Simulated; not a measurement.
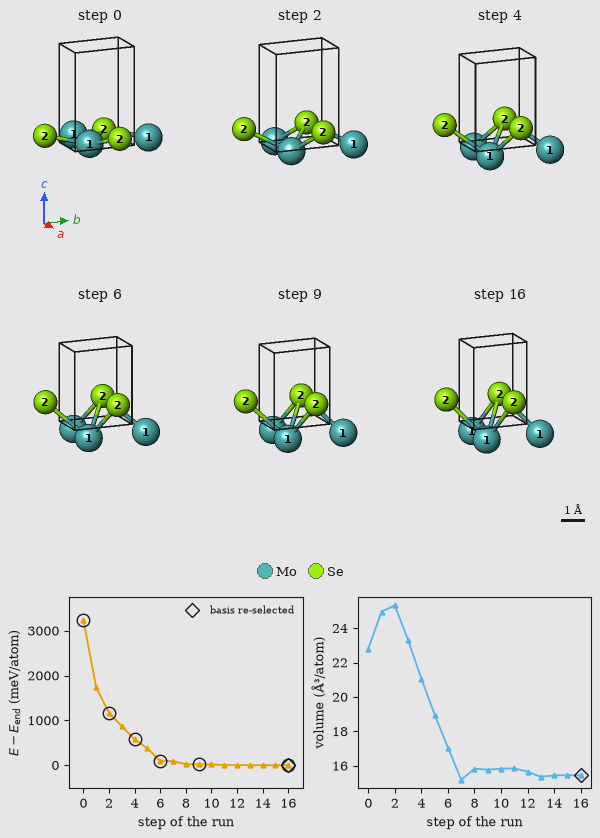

Frames of a relaxation of solid MoSe (a generated structure, set up in P3m1), marked on the history of the run. The picture is a ball-and-stick view of the cell of the calculation, seen slightly off an axis.

The run lets cell and atoms move.

Level of theory: Kohn-Sham DFT of a periodic cell, PBEsol with D3(BJ), built-in PAW.

Input
```yaml
crystal:
  lattice:
    - [3.47066859, 0.0, 0.0]
    - [-1.7353343, 3.00568717, 0.0]
    - [0.0, 0.0, 4.37279534]
  atoms:
    - { symbol: Mo, position: [0.66666667, 0.33333333, 0.02544455] }
    - { symbol: Se, position: [0.33333333, 0.66666667, 0.11843047] }
hamiltonian:
  xc: pbesol
  pseudopotentials: { kind: paw }
  dispersion: d3bj
kpoints:
  mp_grid: { grid: [9, 9, 6] }
scf:
  occupations: { method: fermi_dirac, width: 0.05 }
output:
  forces: true
  stress: true
  eigenvalues: true
relax:
  f_tol: 0.01
  max_steps: 40
  cell: { stress_tol: 0.05 }
```

Launched with:
```bash
dft run input.yaml --threads 2 --pin off --max-ram 5632MiB --backend cpu --events-out ev --progress --plain --runs-dir out
```

Describe the path.

The largest moves relative to the cell, 0.74 Å, are those of Mo1 and Se2. Mo1 goes along −c. By element the largest moves are Mo 0.74 Å, Se 0.74 Å. Cell: a = b 3.471 → 3.134 Å (−9.7 %), c 4.373 → 3.632 Å (−16.9 %). Volume −32.3 %. Near-neighbour distances that change, for instance: Mo1–Se2 4.444 → 2.564 Å, Mo1–Se2 (another image) 2.045 → 2.564 Å, Se2–Se2 3.471 → 3.134 Å. New near contacts form: Mo1–Se2 (4.44 → 2.56 Å). Among the angles between lasting bonds that change: Mo1–Se2–Mo1 116.1° → 75.4°, Se2–Mo1–Se2 116.1° → 75.4°. The space group (tolerance 0.01 Å) goes from P3m1 (No. 156) to P-6m2 (No. 187). The energy falls by 3241 meV per atom in 15 accepted moves (16 points after the start). Largest force component: 5.9 eV/Å at the start, under 0.0001 eV/Å at the end. Pressure: 61.39 GPa at the start and −0.04 GPa at the end. At 1 point the geometry stayed and the basis and grid were re-selected for the new cell (energy shift of 0.8 meV per atom at most each time). Cost: 89 s on 2 threads of Intel(R) Xeon(R) Processor @ 2.50GHz (Skylake/Cascade Lake), with other jobs on the host, peak memory 0.42 GiB. Energy changes below include the shifts from bases selected anew. From step 0 to 2: Mo and Se atoms move most (0.31 Å), volume +11.0 %, energy −2071 meV per atom. From step 2 to 4: Mo and Se atoms move most (0.25 Å), volume −16.8 %, energy −595 meV per atom. From step 4 to 6: Mo and Se atoms move most (0.18 Å), volume −19.0 %, energy −479 meV per atom. From step 6 to 9: Mo and Se atoms move most (0.05 Å), volume −7.6 %, energy −76.5 meV per atom. From step 9 to 16: volume −2.0 %, energy −18.8 meV per atom.

| step | E − E(0), meV/atom | largest force component, eV/Å | pressure, GPa | volume, Å³/atom | note |
| --- | --- | --- | --- | --- | --- |
| 0 | 0.00 | 5.9402 | 61.39 | 22.808 |  |
| 1 | -1505.11 | 4.2044 | 18.86 | 24.961 |  |
| 2 | -2071.18 | 1.4604 | -4.89 | 25.319 |  |
| 3 | -2370.64 | 0.6866 | -14.97 | 23.309 |  |
| 4 | -2666.45 | 0.5633 | -18.68 | 21.066 |  |
| 5 | -2863.09 | 0.8975 | -18.14 | 18.975 |  |
| 6 | -3145.74 | 0.7321 | -11.98 | 17.060 |  |
| 7 | -3152.69 | 1.4531 | 11.58 | 15.187 |  |
| 8 | -3219.49 | 0.0175 | -0.52 | 15.832 |  |
| 9 | -3222.27 | 0.0144 | -0.21 | 15.769 |  |
| 10 | -3225.43 | 0.0595 | -1.64 | 15.834 |  |
| 11 | -3235.07 | 0.0649 | -4.98 | 15.851 |  |
| 12 | -3239.72 | 0.0573 | -2.18 | 15.661 |  |
| 13 | -3241.32 | 0.0011 | 0.91 | 15.355 |  |
| 14 | -3241.84 | 0.0001 | 0.06 | 15.443 |  |
| 15 | -3241.84 | 0.0001 | 0.00 | 15.449 |  |
| 16 | -3241.07 | 0.0001 | -0.04 | 15.449 | same geometry, new basis |
